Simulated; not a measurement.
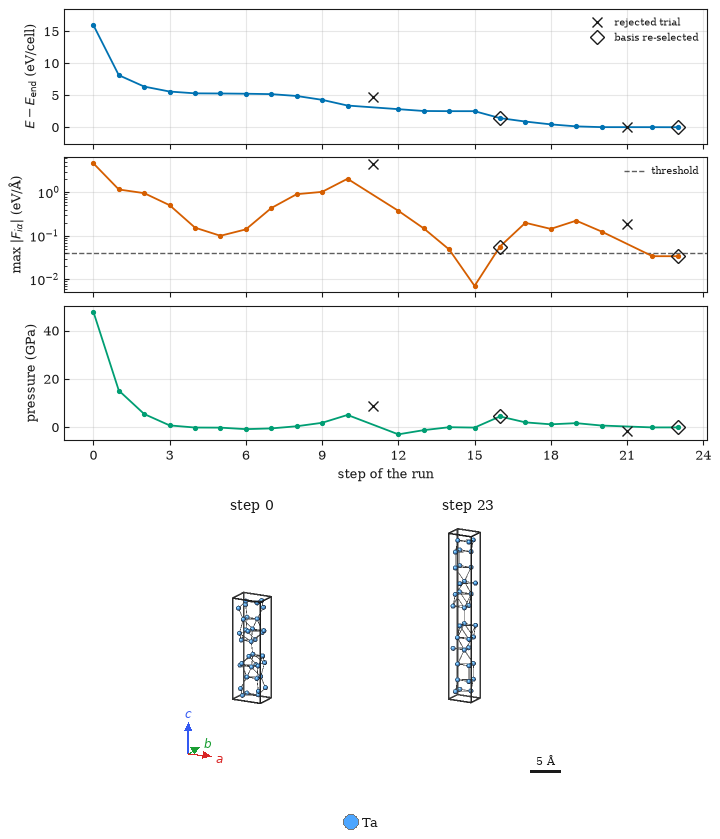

First and last geometry of a relaxation of crystalline Ta (built on the alpha-boron_166 type) (coarse preliminary run), with the history of the run. The picture is a ball-and-stick view of the conventional cell (3 times the calculation's cell), seen slightly off an axis. Lengths and directions refer to the drawn axes.

Case: alpha-boron type (R-3m, No. 166).

Method: DFT PBEsol, scalar-relativistic, plane waves, PAW. Set-up: plane-wave cutoff 420 eV; k-point mesh 3 × 3 × 3; occupations gaussian; smearing width 0.1 eV; no spin polarisation; cell and atoms relaxed; force threshold 0.04 eV/Å; at most 70 steps.

**What do the curves and the structures tell?**

It converged. Over 19 accepted moves (23 points after the start) the energy falls by 15.974 eV per cell of the calculation. The largest force component goes from 4.6 to 0.034 eV/Å. Pressure: 47.85 GPa at the start and −0.06 GPa at the end. The line search rejected the trial steps at points 11, 21 of the run, counted from 0. The SCF was repeated twice at an unchanged geometry on a basis and grid sized afresh for the cell, which shifted the energy by 1.082 eV per cell of the calculation at most. The largest moves relative to the cell, 0.55 Å, are those of Ta atoms. The volume changes by +8.2 %, with a = b 6.838 → 5.553 Å (−18.8 %), c 17.493 → 28.694 Å (+64.0 %). Near-neighbour distances that change, for instance: Ta–Ta 2.503 → 4.578 Å, Ta–Ta 4.400 → 2.769 Å, Ta–Ta 4.039 → 2.818 Å, Ta–Ta 2.324 → 2.721 Å. New near contacts form: Ta–Ta (4.04 → 2.82 Å), Ta–Ta (4.40 → 2.77 Å). Near contacts open: Ta–Ta (2.50 → 4.58 Å). Among the angles between lasting bonds that change: Ta–Ta–Ta 60.1° → 109.4°, Ta–Ta–Ta 108.9° → 59.8°, Ta–Ta–Ta 107.0° → 60.8°. The space group stays R-3m (No. 166).

Run time: the PBEsol cell relaxation behind this (12 atoms in its input) took 2.3 min of wall time on one thread (processor not recorded). The program was a development build.
